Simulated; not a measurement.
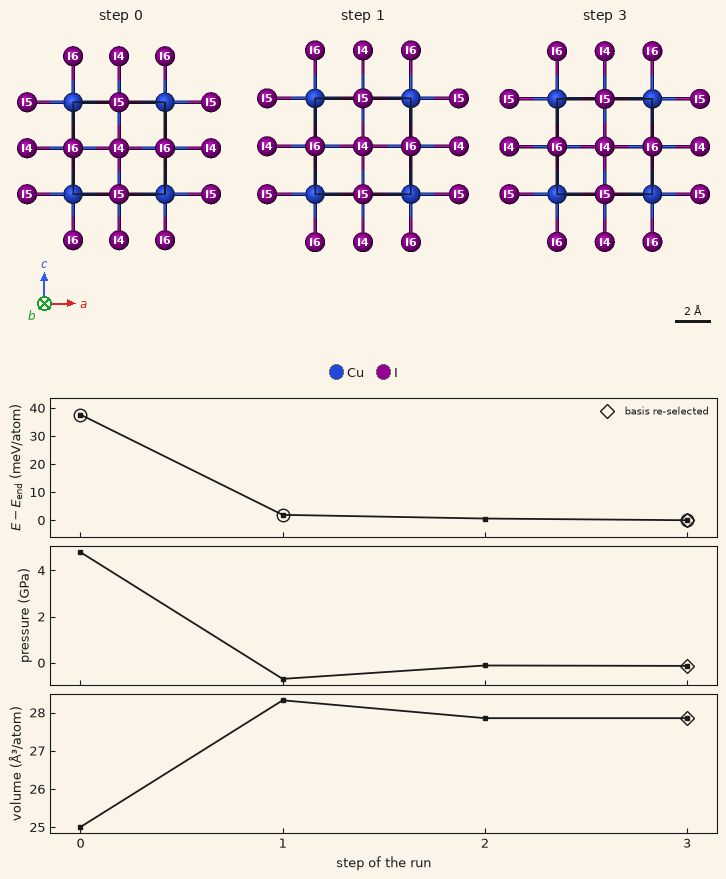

Frames of a relaxation of crystalline CuI (a generated structure, set up in Pm-3m) (coarse preliminary run), marked on the history of the run. A ball-and-stick model of the cell of the calculation, seen along the b axis.

Computed with DFT PBE, scalar-relativistic, plane waves, PAW.

The input:
```yaml
crystal:
  lattice:
    - [5.3136, 0.0, 0.0]
    - [0.0, 5.3136, 0.0]
    - [0.0, 0.0, 5.3136]
  atoms:
    - { symbol: Cu, position: [0.0, 0.5, 0.0], spin: 1.0 }
    - { symbol: Cu, position: [0.0, 0.0, 0.5], spin: 1.0 }
    - { symbol: Cu, position: [0.5, 0.0, 0.0], spin: 1.0 }
    - { symbol: I, position: [0.5, 0.0, 0.5] }
    - { symbol: I, position: [0.5, 0.5, 0.0] }
    - { symbol: I, position: [0.0, 0.5, 0.5] }
basis:
  ecutwfc: 420
kpoints:
  mp_grid: { grid: [4, 4, 4] }
hamiltonian:
  xc: pbe
scf:
  occupations: { method: gaussian, width: 0.1 }
  lower_state_search: "off"
output:
  forces: true
  stress: true
  eigenvalues: true
  populations: true
magnetization:
  spin_polarized: true
relax:
  adjacent_minimum: "off"
  f_tol: 0.04
  max_steps: 70
  cell: { stress_tol: 0.4 }
```

Run as
```bash
dft run input.yaml --threads 1 --pin off --max-ram 2560MiB --backend cpu --events-out ev --progress --plain --runs-dir out
```

Describe the path.

The energy falls by 37.6 meV per atom in 2 accepted moves (3 points after the start). All forces vanish by symmetry, so only the cell relaxes. The pressure goes from 4.79 to −0.13 GPa. At 1 point the geometry stayed and the basis and grid were re-selected for the new cell (energy shift of 0.6 meV per atom at most each time). The atoms keep their places relative to the cell (all moves are under 0.005 Å). The drawn cell changes as follows: a = b = c 5.314 → 5.508 Å (+3.7 %); the volume changes by +11.4 %. Near-neighbour distances that change, for instance: Cu1–I5 2.657 → 2.754 Å. The space group stays Pm-3m (No. 221). The program noted that the starting moments weren't kept. Cost: 2.4 min on 1 thread of Intel(R) Xeon(R) Processor @ 2.50GHz (Skylake/Cascade Lake), with other jobs on the host, peak memory 0.58 GiB. Energy changes below include the shifts from bases selected anew. From step 0 to 1: volume +13.3 %, energy −35.7 meV per atom. From step 1 to 3: volume −1.7 %, energy −1.9 meV per atom.

| step | E − E(0), meV/atom | pressure, GPa | volume, Å³/atom | note |
| --- | --- | --- | --- | --- |
| 0 | 0.00 | 4.79 | 25.004 |  |
| 1 | -35.71 | -0.69 | 28.321 |  |
| 2 | -37.03 | -0.11 | 27.854 |  |
| 3 | -37.63 | -0.13 | 27.854 | same geometry, new basis |
